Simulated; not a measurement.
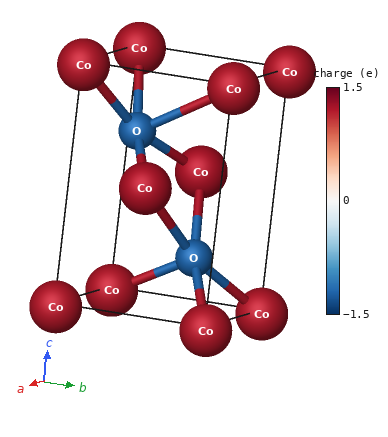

We look at a ball-and-stick model of the crystal slightly off an axis. The edges of the cell (the run's own, in a reduced setting) are marked. The atoms of this CoO cell are coloured by their Bader charge.

The calculation used an electronic-structure code, DFT, PAW plane waves, PBE, spin-orbit, with a 420 eV plane-wave basis, k-points about 0.36 Å⁻¹ apart, Gaussian smearing of 0.079 eV, spinor wavefunctions. The state is antiferromagnetic.

### Interpret the colouring.

Most positive: Co; most negative: O. Charges: about Co +1.2 e; O -1.2 e.

The geometry is that of a known structure type with the cell strained and the atoms shaken on purpose, without relaxation. A calculation with the program used it as input.

At this level of theory the cell isn't at rest (stretched, at -4 GPa and force components up to 1.3 eV/Å), so its distances can differ from those at equilibrium, the more so the softer the solid, and its magnetic state may change on relaxation.

The run behind this (4 atoms in its input) took 4.7 min of wall time on 2 threads (processor not recorded). The program was a development build.
